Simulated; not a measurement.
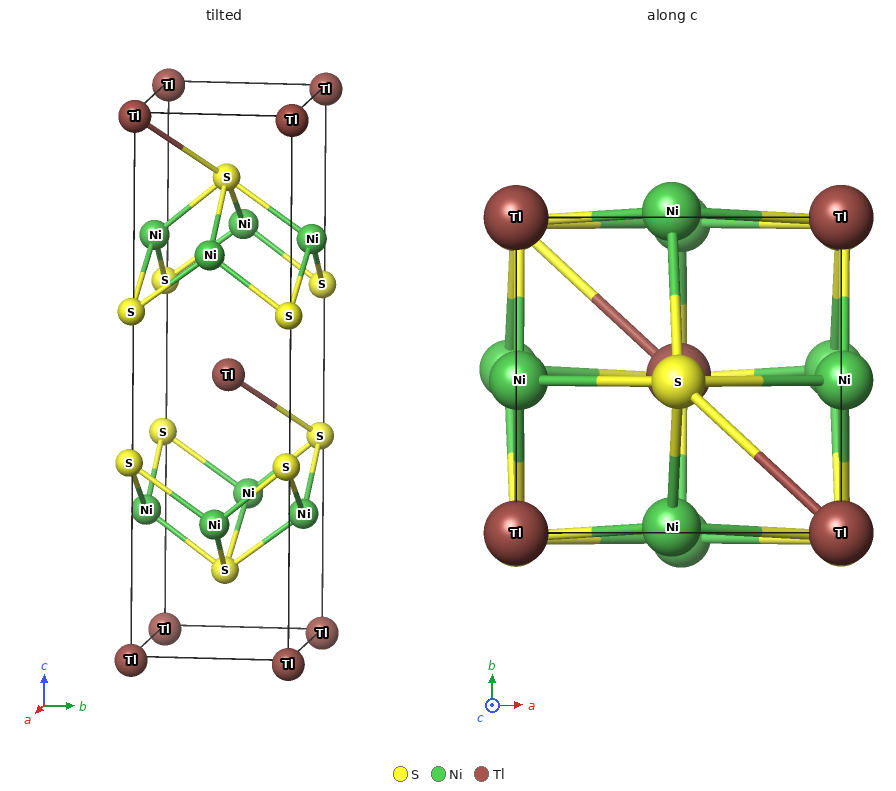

The crystal in a ball-and-stick representation, seen slightly off an axis and along the c axis. Thin lines show the drawn cell (a repeat of the simulation cell), with boundary atoms drawn in all their periodic places. Cell: a = 3.93 Å, b = 3.81 Å, c = 13.09 Å, α = 89.19°, β = 91.92°, γ = 89.99°.

Provenance: a known structure type with the cell strained and the atoms shaken on purpose; not relaxed. A calculation with the program used it as input.

**In words:**

The solid is TlNi2S2. Apart from translations it has no symmetry (space group P1). It is a distorted form of a body-centred tetragonal structure, space group I4/mmm (No. 139) within 0.45 Å: ThCr₂Si₂ type. It has 10 atoms to the cell (2 Tl, 4 Ni, 4 S).

Computed with DFT, PAW plane waves, PBE, spin-orbit. Settings: plane waves up to 420 eV, k-points about 0.34 Å⁻¹ apart, Fermi-Dirac smearing of 0.1 eV, spinor wavefunctions.

**Which atoms carry magnetic moments in this run, and how do they order?**

The state reached is ferromagnetic. Sizes: Ni 0.7 to 0.8 μB; net moment 2.0 μB in the run's cell of 5 atoms.

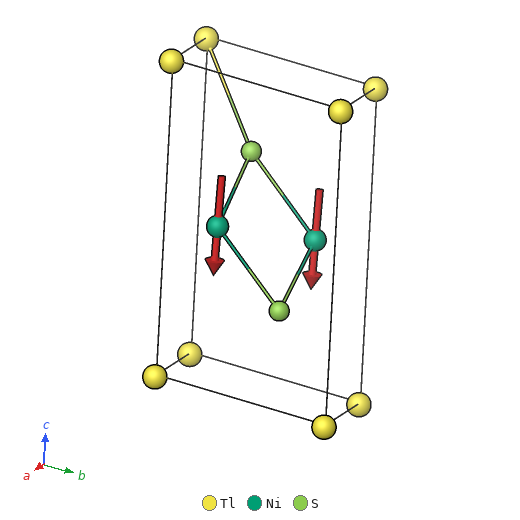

Site moments above 0.25 μB as arrows, small induced ones on non-metal atoms left out (red along the largest or up, blue against, purple across). The run's cell of 5 atoms is drawn in a reduced setting, so axes and origin can differ from the first picture.

**Predict the gap.**

A metal: bands cross the Fermi level.

**What charge does Bader's analysis assign to each element?**

Tl +0.58 e; Ni +0.46 e; S -0.75 e.

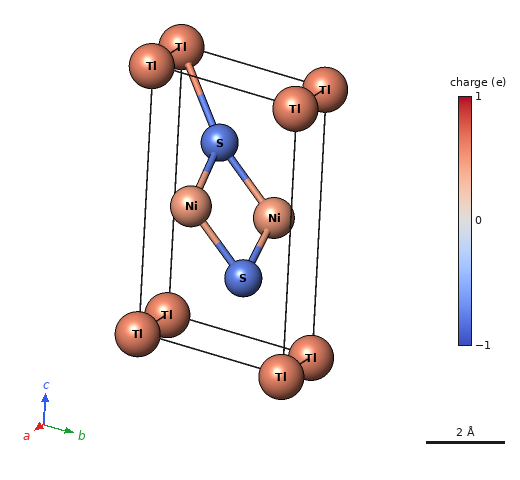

The atoms coloured by those charges. The run's cell of 5 atoms is drawn in a reduced setting, so axes and origin can differ from the first picture.

**Does the calculation find this structure at rest?**

No. The largest force is 1.73 eV/Å, on S. The pressure is -6.2 GPa, so the cell would contract.

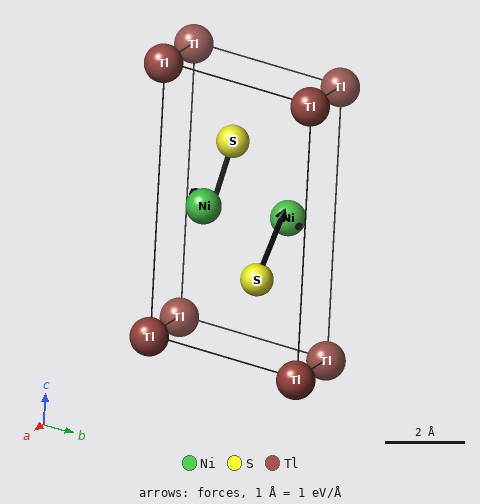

The forces as arrows. The run's cell of 5 atoms is drawn in a reduced setting, so axes and origin can differ from the first picture.

The run behind this (5 atoms in its input) took 4 min of wall time on 2 threads (processor not recorded). The program was a development build.
